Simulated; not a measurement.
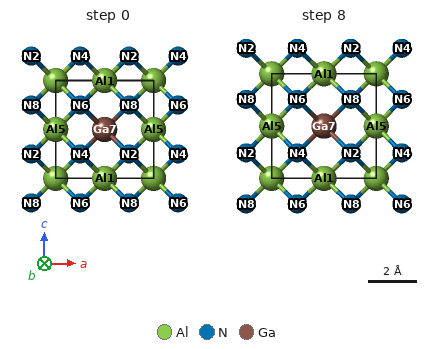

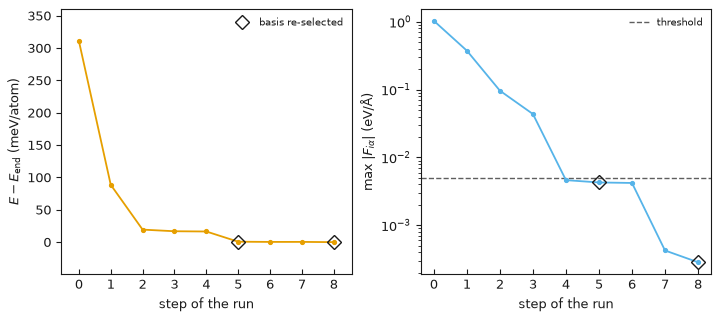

First and last geometry of a relaxation of crystalline Al$_{3}$GaN$_{4}$ (a generated structure, set up in P-43m), with the history of the run. A ball-and-stick model of the cell of the calculation, seen along the b axis.

These are results of an electronic-structure code, DFT, PBE, plane waves, PAW, not measurements. Set-up: plane-wave cutoff 420 eV; k-point mesh 6 × 6 × 6; occupations fermi dirac; smearing width 0.02 eV; no spin polarisation; cell and atoms relaxed; force threshold 0.005 eV/Å.

> Did the run converge, and what did it change?

It converged. The largest moves relative to the cell, 0.046 Å, are those of N atoms. Ga and Al stay in place. The volume changes by +22.1 %, with a = b = c 4.153 → 4.439 Å (+6.9 %). Some distances before and after: Ga–N 1.798 → 1.968 Å, Al–N 1.798 → 1.907 Å. Bond angles that change, for instance: N–Al–N 109.5° → 106.9°. The space group stays P-43m (No. 215). Over 6 accepted moves (8 points after the start) the energy falls by 311 meV per atom. The largest force component goes from 1 to 0.00028 eV/Å. The pressure goes from 56.57 to 0.01 GPa. At 2 points the geometry stayed and the basis and grid were re-selected for the new cell (energy shift of 15.8 meV per atom at most each time). Cost: 7.7 s on 4 threads of Intel(R) Xeon(R) Platinum 8488C (Sapphire Rapids) (shared host), peak memory 0.42 GiB.
